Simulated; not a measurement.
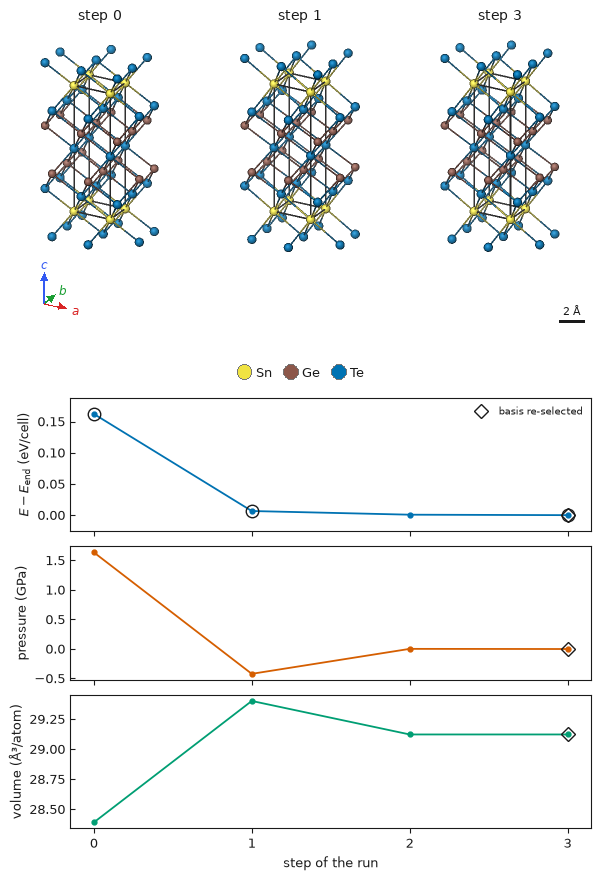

Frames of a relaxation of crystalline SnGe₂Te₃ (a generated structure, set up in P-3m1) (coarse preliminary run), marked on the history of the run. The picture is a ball-and-stick view of the cell of the calculation, seen slightly off an axis.

Level of theory: DFT PBE, scalar-relativistic, plane waves, PAW.

Input file:
```yaml
crystal:
  lattice:
    - [4.3142472, 0.0, 0.0]
    - [-2.1571236, 3.73624768, 0.0]
    - [0.0, 0.0, 10.56770427]
  atoms:
    - { symbol: Sn, position: [0.0, 0.0, 0.0] }
    - { symbol: Ge, position: [0.33333333, 0.66666667, 0.66666667] }
    - { symbol: Ge, position: [0.66666667, 0.33333333, 0.33333333] }
    - { symbol: Te, position: [0.0, 0.0, 0.5] }
    - { symbol: Te, position: [0.33333333, 0.66666667, 0.16666667] }
    - { symbol: Te, position: [0.66666667, 0.33333333, 0.83333333] }
basis:
  ecutwfc: 420
kpoints:
  mp_grid: { grid: [6, 6, 2] }
hamiltonian:
  xc: pbe
scf:
  occupations: { method: gaussian, width: 0.1 }
  lower_state_search: "off"
output:
  forces: true
  stress: true
  eigenvalues: true
relax:
  adjacent_minimum: "off"
  f_tol: 0.04
  max_steps: 70
  cell: { stress_tol: 0.4 }
```

Launched with:
```bash
dft run input.yaml --threads 1 --pin off --max-ram 2560MiB --backend cpu --events-out ev --progress --plain --runs-dir out
```

**What happens along the run?**

Over 2 accepted moves (3 points after the start) the energy falls by 0.162 eV per cell of the calculation. The largest force component goes from 0.8 to 0.032 eV/Å. Pressure: 1.63 GPa at the start and 0.00 GPa at the end. The SCF was repeated once at an unchanged geometry on a basis and grid sized afresh for the cell, which shifted the energy by 0.7 meV per cell of the calculation at most. The largest moves relative to the cell, 0.18 Å, are those of Te5 and Te6. Te5 goes along +c. Largest moves by element: Te 0.18 Å, Ge 0.09 Å. Sn stays in place. Cell: a = b 4.314 → 4.339 Å (+0.6 %), c 10.568 → 10.718 Å (+1.4 %). Volume +2.6 %. Some distances before and after: Sn1–Te5 3.051 → 3.186 Å, Ge2–Te4 3.051 → 3.024 Å. Bond angles that change, for instance: Te5–Sn1–Te5 90.0° → 85.8°, Sn1–Te6–Sn1 90.0° → 85.8°, Te5–Sn1–Te6 90.0° → 94.2°. The space group stays P-3m1 (No. 164). Energy changes below include the shifts from bases selected anew. From step 0 to 1: Te atoms move most (0.20 Å), volume +3.6 %, energy −0.155 eV per cell of the calculation. From step 1 to 3: Te atoms move most (0.02 Å), volume −0.9 %, energy −6.6 meV per cell of the calculation.

```
step  E − E(0), meV/atom  largest force component, eV/Å  pressure, GPa  volume, Å³/atom                      note
   0                0.00                         0.7978           1.63           28.390                          
   1              -25.92                         0.1184          -0.42           29.401                          
   2              -26.90                         0.0319           0.00           29.122                          
   3              -27.02                         0.0319           0.00           29.122  same geometry, new basis
```

Time and hardware: the PBE cell relaxation behind this (6 atoms in its input) took 70 s of wall time on one thread of AMD EPYC (Zen 3), with a peak memory of 0.51 GiB. The host was shared, so the time is rough. The program was a development build.
